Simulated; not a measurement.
# Zr$_{3}$Si: what the fields show

```
Zr Si
1.0
     5.64666    0.00000    0.00000
     0.00000    5.64666    0.00000
     0.00000    0.00000    5.64666
Zr Si
6 2
Direct
  0.50000 0.00000 0.00000
  0.00000 0.50000 0.50000
  0.00000 0.50000 0.00000
  0.50000 0.00000 0.50000
  0.00000 0.00000 0.50000
  0.50000 0.50000 0.00000
  0.00000 0.00000 0.00000
  0.50000 0.50000 0.50000
```

Space group Im-3m; a structure generated by program, which may or may not match a known phase.

All numbers below come from DFT PBE, scalar-relativistic, plane waves, PAW.

In a PAW calculation such maps are meaningful between the atoms, not at the nuclei.

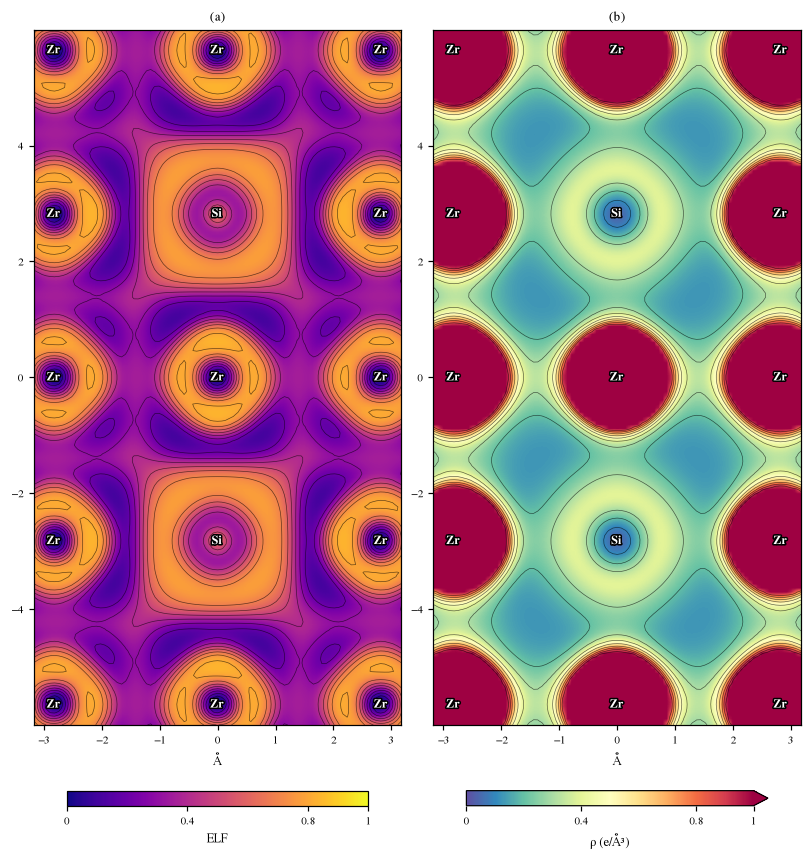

Figure 1. (a) ELF; (b) valence electron density on the (100) plane of the conventional cell.

What does the map show?

The section cuts through Zr and Si sites. Zr–Zr (2.82 Å): the density is about 0.33 e/Å³ at the midpoint; the ELF is about 0.35 at the midpoint. Zr–Si (2.82 Å): ρ is about 0.25 e/Å³ halfway; the ELF peaks at about 0.75 in the valence shell of Si, 1.0 Å from its nucleus, and is about 0.30 at the midpoint. Between the atoms the lowest density in this plane is 0.12 e/Å³. The features right at Zr lie inside the PAW spheres, where the map follows smoothed inner orbitals and isn't to be read closely.

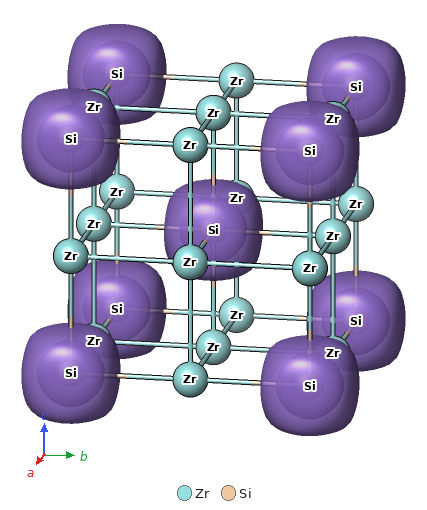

Figure 2. Isosurface of the electron localisation function at 0.7 (purple), seen slightly off an axis. Only the valence region is drawn (cores and ρ < 0.01 e/Å³ removed). Sticks mark near contacts.

Describe the localisation domains.

The ELF exceeds this value in two regions wrapped around Si (the valence shell of each), counted in one cell of 8 atoms. Regions shared between cells count once.

Does the calculation make it a metal, or give it a gap?

It has no gap at the Fermi level at this level of theory.

What Bader charges does the calculation give?

Electrons move from Zr towards Si. Bader charges: Zr +0.48 and Si −1.44 e.

Run time: the PBE single point behind this (4 atoms in its input) took 2.2 min on one thread of Intel Xeon at 2.5 GHz (Skylake/Cascade Lake), with a peak memory of 0.51 GiB. Launch command: `dft run input.yaml --threads 1 --pin off --max-ram 2560MiB --backend cpu --events-out ev --progress --plain --runs-dir out`. The host was shared with other jobs. The program was a development build.
